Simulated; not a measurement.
System: CdI2-type SiS2, space group P-3m1 (No. 164), 3 atoms in the cell, relaxed with r2SCAN+rVV10; a = 3.281 Å, c = 5.893 Å (hexagonal axes). Starting point: PBE, norm-conserving set, no spin polarisation, no spin-orbit coupling, 6×6×2 k mesh, 770 eV cutoff, fixed occupations. Many-body step: G0W0 with empty bands 206, screening cutoff 140 eV and frequency treatment contour deformation.

In PBE the smallest gap over these k points is 1.41 eV, with direct gaps of 1.97 eV at M, 2.22 eV at L and 3.75 eV at (0.00, 0.17, 0.00).

What does G0W0 give?

Over the k points that were corrected, the smallest gap goes from 1.41 eV in PBE ((0.00, 0.17, 0.00) to M) to 2.43 eV in G0W0 ((0.00, 0.17, 0.00) to M), a change of +1.02 eV (+73 %). Counted from the valence top, the lowest empty level moves by +1.02 eV at M, +1.05 eV at L and +1.16 eV at (0.00, 0.17, 0.00); over the 12 points that were corrected the shifts run from +1.02 to +1.20 eV: a spread of 0.18 eV on a mean of 1.11 eV, so one scissor shift describes this level only roughly. The top filled level also moves against the valence top, by −0.13 eV at K. The quasiparticle weight (renormalisation factor) lies between 0.74 and 0.79 for the top filled and first empty levels.

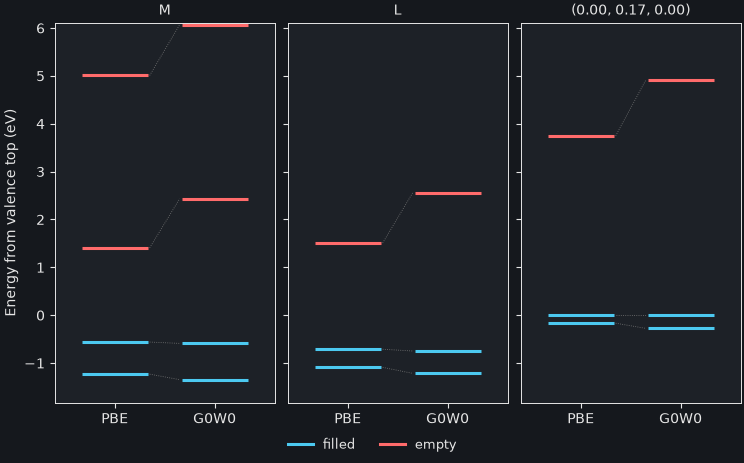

Levels at M, L and (0.00, 0.17, 0.00) in PBE and in G0W0, each set counted from its own valence top. Only the states that were corrected are drawn, so degenerate partners can be missing.

```
           k point  PBE direct gap (eV)  G0W0 direct gap (eV)
                 M                 1.97                  3.02
                 L                 2.22                  3.31
(0.00, 0.17, 0.00)                 3.75                  4.91
```

The k mesh is coarse (spacing up to 0.53 Å⁻¹), so the values aren't converged. The cell was built by a generator and needn't be a form met in nature. Bands, cutoffs and mesh are finite, so these values aren't at the basis limit.

The run behind this (3 atoms in its input) took 53 s of wall time on 2 threads of Arm Neoverse V2, with a peak memory of 0.55 GiB. Command: `dft run input.yaml --threads 2 --pin off --max-ram 3686MiB --backend cpu --events-out ev --progress --plain --runs-dir out`. The host was shared, so the time is rough. The program was a development build.
